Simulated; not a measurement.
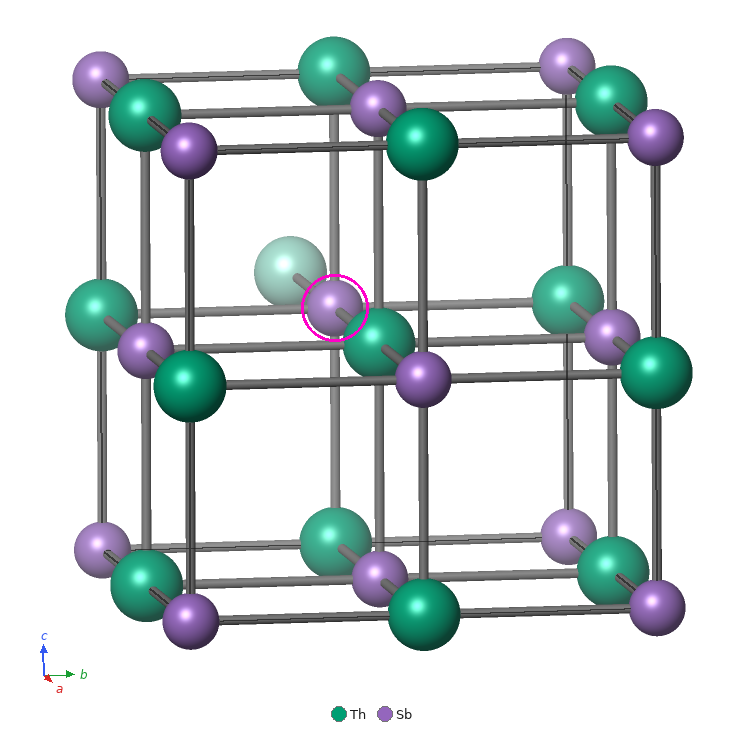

A ball-and-stick rendering, viewed slightly off an axis. Lines trace the edges of the drawn cell (a repeat of the simulation cell). The neighbours of the ringed atom that lie outside the box are added in fainter colours.

**Read off the composition.**

ThSb. The cell holds 4 Th, 4 Sb, counting shared atoms by their share.

**What element is marked by the ring, and how is it coordinated?**

It is an antimony atom, bonded to six Th in an octahedral arrangement.

**To which atoms is each Th bonded?**

Each Th has six Sb in an octahedral arrangement.

**Describe the bonded network.**

The bonds build a three-dimensional framework.

**Name the symmetric structure of which this is a distorted version.**

Strictly the space group is Immm (No. 71, within 0.01 Å). It is a distorted form of a face-centred cubic structure, space group Fm-3m (No. 225) within 0.25 Å: rock salt (NaCl type).

Starting structure: a structure type known for this compound. The cell was then strained or its atoms displaced on purpose. It went into a calculation with the program.

The r2SCAN single point behind this (2 atoms in its input) took 7 s of wall time on 2 threads (processor not recorded). Launch command: `dft run input.yaml --threads 2 --pin off --max-ram 2662MiB --backend cpu --events-out ev --progress --plain --runs-dir out`. The program was a development build.
